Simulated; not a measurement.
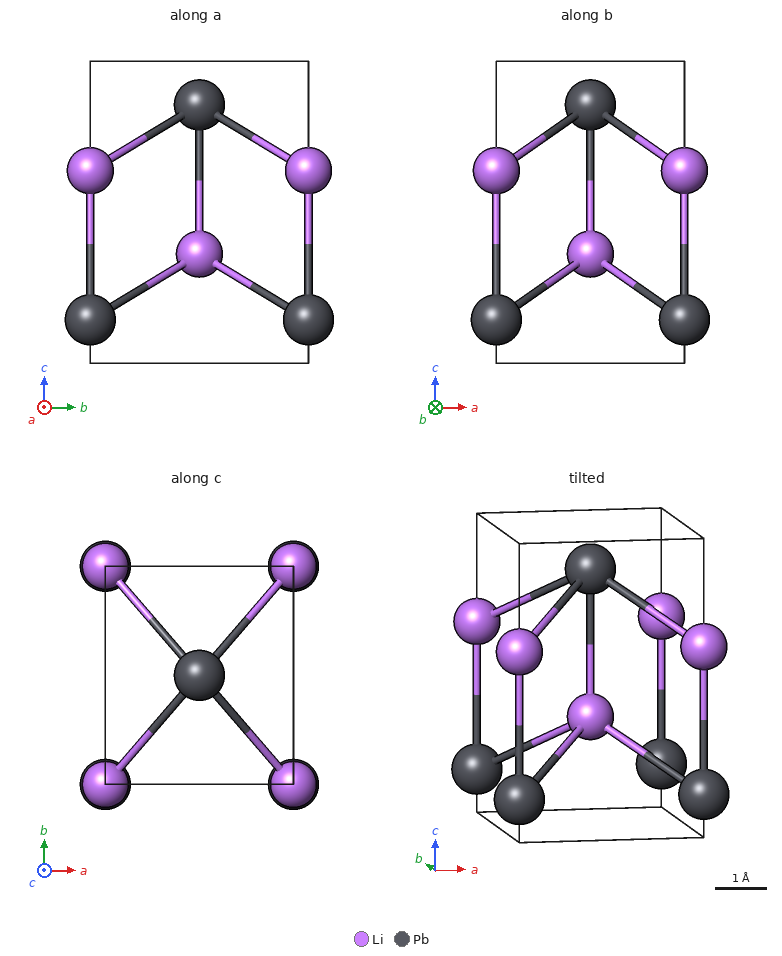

View along the a axis, along the b axis, along the c axis and slightly off an axis, drawn as a ball-and-stick model. Lines trace the edges of the conventional unit cell.

Lattice parameters: a = 3.7270 Å, b = 4.3233 Å, c = 5.9864 Å, α = 90.000°, β = 90.000°, γ = 90.000°.

Q: Set out the cell and atoms as a CIF in P1 with every atom of the cell, with free fractional coordinates to two decimals.

A:
```cif
data_structure
_symmetry_space_group_name_H-M 'P 1'
_symmetry_Int_Tables_number 1
_cell_length_a 3.7270
_cell_length_b 4.3233
_cell_length_c 5.9864
_cell_angle_alpha 90.000
_cell_angle_beta 90.000
_cell_angle_gamma 90.000
_cell_volume 96.46
loop_
_atom_site_label
_atom_site_type_symbol
_atom_site_fract_x
_atom_site_fract_y
_atom_site_fract_z
_atom_site_occupancy
Li1 Li 0.00 0.00 0.64 1
Li2 Li 0.50 0.50 0.36 1
Pb1 Pb 0.00 0.00 0.14 1
Pb2 Pb 0.50 0.50 0.86 1
```

The cell started as a structure type filled with these elements by a generator (whether the compound takes this form wasn't checked). Earlier steps of the study may have refined or changed the cell and positions. A calculation with the program used it as input.

Cost: the PBE single point behind this (8 atoms in its input) took 14 s of wall time on one thread of Arm Neoverse V2, with a peak memory of 0.52 GiB. The command was `dft run input.yaml --threads 1 --pin off --max-ram 2048MiB --backend cpu --events-out ev --progress --plain --runs-dir out`. The host was shared with other jobs. The program was a development build.
